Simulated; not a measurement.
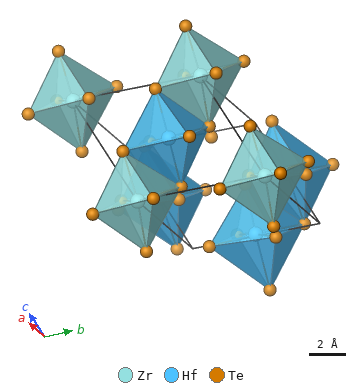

Starting structure of a crystal of Hf₃ZrTe₈ (a generated structure, set up in P1) (coarse preliminary run). A polyhedral model of the cell of the calculation, seen from a free direction.

All numbers below come from an electronic-structure code, DFT PBE, scalar-relativistic, plane waves, PAW.

Input file:
```yaml
crystal:
  lattice:
    - [-0.0014186667, 0.0677937671, 7.1975009127]
    - [8.0427283104, -0.0323243168, -0.0015730141]
    - [-4.0493578855, 7.0217202123, 0.0658852688]
  atoms:
    - { symbol: Zr, position: [-0.0161092784, 0.0016344459, 0.0026704108] }
    - { symbol: Hf, position: [0.0082999037, -0.0015380137, 0.5029492945] }
    - { symbol: Hf, position: [0.0068304789, 0.5054397818, 0.0153087985] }
    - { symbol: Hf, position: [-0.0074601226, 0.5017948898, 0.5021413959] }
    - { symbol: Te, position: [0.7531294396, 0.3290258167, 0.1749847874] }
    - { symbol: Te, position: [0.7492684399, 0.3107739226, 0.6311852517] }
    - { symbol: Te, position: [0.7389569163, 0.845240216, 0.1619668593] }
    - { symbol: Te, position: [0.7619851964, 0.7971265769, 0.6560055134] }
    - { symbol: Te, position: [0.2626158443, 0.1696333418, 0.3214262301] }
    - { symbol: Te, position: [0.2493768736, 0.1682938329, 0.8581522678] }
    - { symbol: Te, position: [0.2544037359, 0.6998217534, 0.3423607439] }
    - { symbol: Te, position: [0.2387025726, 0.6727534358, 0.8308484467] }
basis:
  ecutwfc: 420
kpoints:
  mp_grid: { grid: [4, 3, 3] }
hamiltonian:
  xc: pbe
scf:
  occupations: { method: gaussian, width: 0.2 }
  lower_state_search: "off"
output:
  forces: true
  stress: true
  eigenvalues: true
relax:
  adjacent_minimum: "off"
  f_tol: 0.025
  max_steps: 60
  cell: { stress_tol: 0.25 }
```

Command:
```bash
dft run input.yaml --threads 4 --pin off --max-ram 8192MiB --backend cpu --events-out ev --progress --plain --runs-dir out
```

**Predict the outcome.**

After 3 accepted moves (4 points after the start) the energy has fallen by 98.7 meV per atom. The largest force component goes from 1.9 to 0.013 eV/Å. The pressure goes from −1.00 to 0.03 GPa. The SCF was repeated once at an unchanged geometry on a basis and grid sized afresh for the cell, which shifted the energy by 0.2 meV per atom at most. The atom that moves furthest relative to the cell is Te8 (0.26 Å roughly along [−1 3 1]). By element the largest moves are Te 0.26 Å, Zr 0.12 Å, Hf 0.12 Å. Cell: a 7.198 → 7.203 Å (+0.1 %), b 8.043 → 7.937 Å (−1.3 %), c 8.106 → 7.937 Å (−2.1 %), α 120.2° → 120.0°, β 89.1° → 90.0°, γ 90.0° → 90.2°. Volume −3.1 %. Among the contacts that change: Hf3–Te6 3.296 → 2.900 Å, Hf4–Te8 2.628 → 2.898 Å, Hf4–Te11 3.124 → 2.902 Å, Hf2–Te7 3.109 → 2.898 Å. Bond angles that change, for instance: Te8–Zr1–Te9 170.8° → 179.9°, Te5–Zr1–Te8 94.8° → 86.4°, Te6–Hf2–Te7 78.1° → 86.4°. Within 0.06 Å the space group is P1 at the start and P-3m1 at the end; at a tighter tolerance it can be lower.

History of the run:

```tsv
step	E − E(0), meV/atom	largest force component, eV/Å	pressure, GPa	volume, Å³/atom	note
0	0.00	1.9327	-1.00	33.791	
1	-88.03	0.4447	-0.51	33.138	
2	-98.55	0.0534	-0.16	32.792	
3	-98.86	0.0133	0.03	32.748	
4	-98.70	0.0134	0.03	32.748	same geometry, new basis
```

Final geometry:

```
CELL_PARAMETERS angstrom
-0.01072 -0.00503 7.20273
7.93671 0.00079 -0.01197
-3.96776 6.87387 0.00153
ATOMIC_POSITIONS crystal
Zr 0.00015 0.99991 0.99994
Hf 0.00007 0.00008 0.49996
Hf 0.99994 0.50003 0.00018
Hf 0.99997 0.49998 0.49996
Te 0.75217 0.33429 0.16732
Te 0.75333 0.33243 0.66635
Te 0.75215 0.83137 0.16751
Te 0.75220 0.83135 0.66433
Te 0.24780 0.16875 0.33574
Te 0.24767 0.16867 0.83270
Te 0.24677 0.66776 0.33359
Te 0.24776 0.66538 0.83243
```

After the run, drawn alike:

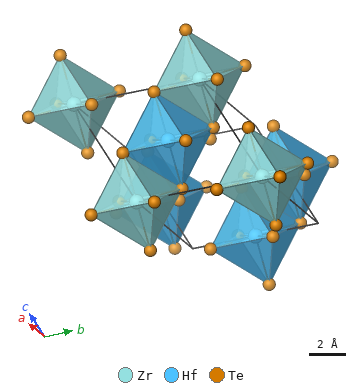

Limits of the set-up: without a dispersion correction the spacing of layers or molecules that only dispersion holds together is unreliable.

The PBE cell relaxation behind this (12 atoms in its input) took 2.8 min on 4 threads of Arm Neoverse V2, with a peak memory of 1.8 GiB. The host was shared, and the program was a development build.
